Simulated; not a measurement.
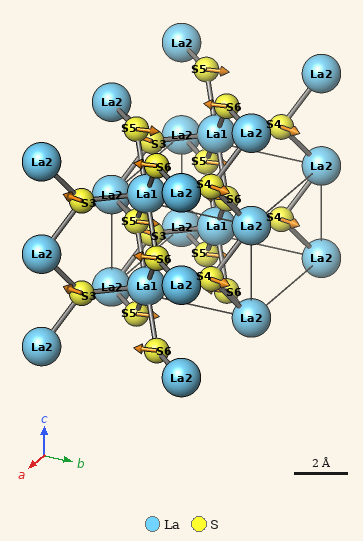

A relaxation of crystalline LaS2 (built on the MgF2-58 type type). The starting structure is drawn; orange arrows show the displacements (the part carried along by the change of the cell is left out), at their true length.

A ball-and-stick model of the cell of the calculation, repeated 2 × 1 × 2 with one cell outlined, seen from a free direction.

The calculation used DFT, PBEsol, plane waves, PAW.

Input
```yaml
crystal:
  lattice:
    - [5.90529486, 0.0, 0.0]
    - [0.0, 6.0209828, 0.0]
    - [0.0, 0.0, 3.93221765]
  atoms:
    - { symbol: La, position: [0.5, 0.5, 0.5] }
    - { symbol: La, position: [0.0, 0.0, 0.0] }
    - { symbol: S, position: [0.785832, 0.179816, 0.5] }
    - { symbol: S, position: [0.214168, 0.820184, 0.5] }
    - { symbol: S, position: [0.285832, 0.320184, 0.0] }
    - { symbol: S, position: [0.714168, 0.679816, 0.0] }
kpoints:
  mp_grid: { grid: [4, 4, 6] }
hamiltonian:
  xc: pbesol
scf:
  occupations: { method: fermi_dirac, width: 0.03 }
relax:
  f_tol: 0.01
  cell: {}
  max_steps: 120
output:
  write_density: true
  write_potential: true
  elf: true
  volumetric_format: npy
```

Launched with:
```bash
dft run input.yaml --threads 2 --pin off --max-ram 2211MiB --backend cpu --events-out ev --progress --plain --runs-dir out
```

Q: Which element moves most?

A: Sulfur: up to 0.95 Å, against 0.00 Å for lanthanum.

Q: Describe the change and its energy.

A: After 15 accepted moves (18 points after the start) the energy has fallen by 882 meV per atom. Largest force component: 0.44 eV/Å at the start, 0.0014 eV/Å at the end. The pressure goes from 23.26 to 0.00 GPa. The line search rejected the trial step at point 11 of the run, counted from 0. At 2 points the geometry stayed and the basis and grid were re-selected for the new cell (energy shift of 12.3 meV per atom at most each time). The largest moves relative to the cell, 0.95 Å, are those of S3, S4, S5 and S6. S3 goes roughly along [−1 −3 0]. La stays in place. The drawn cell changes as follows: a 5.905 → 5.594 Å (−5.3 %), b 6.021 → 5.146 Å (−14.5 %), c 3.932 → 5.147 Å (+30.9 %); the volume changes by +6.0 %. Some distances before and after: La1–S3 4.428 → 2.929 Å, S3–S4 4.011 → 2.797 Å, S3–S4 (another image) 3.330 → 2.797 Å, La1–S3 (another image) 2.562 → 2.929 Å. New bonds form: La1–S3 (4.43 → 2.93 Å), La1–S4 (4.43 → 2.93 Å), La2–S5 (4.43 → 2.93 Å), La2–S6 (4.43 → 2.93 Å). Bond angles that change, for instance: La1–S3–La2 129.8° → 103.2°, S5–La1–S6 80.5° → 57.0°, La2–S3–La2 99.5° → 123.0°. The space group (tolerance 0.01 Å) goes from Pnnm (No. 58) to I4/mmm (No. 139).

Cost: the PBEsol relaxation behind this (6 atoms in its input) took 55 s of wall time on 2 threads of Intel Xeon 6975P-C (Granite Rapids), with a peak memory of 0.57 GiB. The host was shared, and the program was a development build.
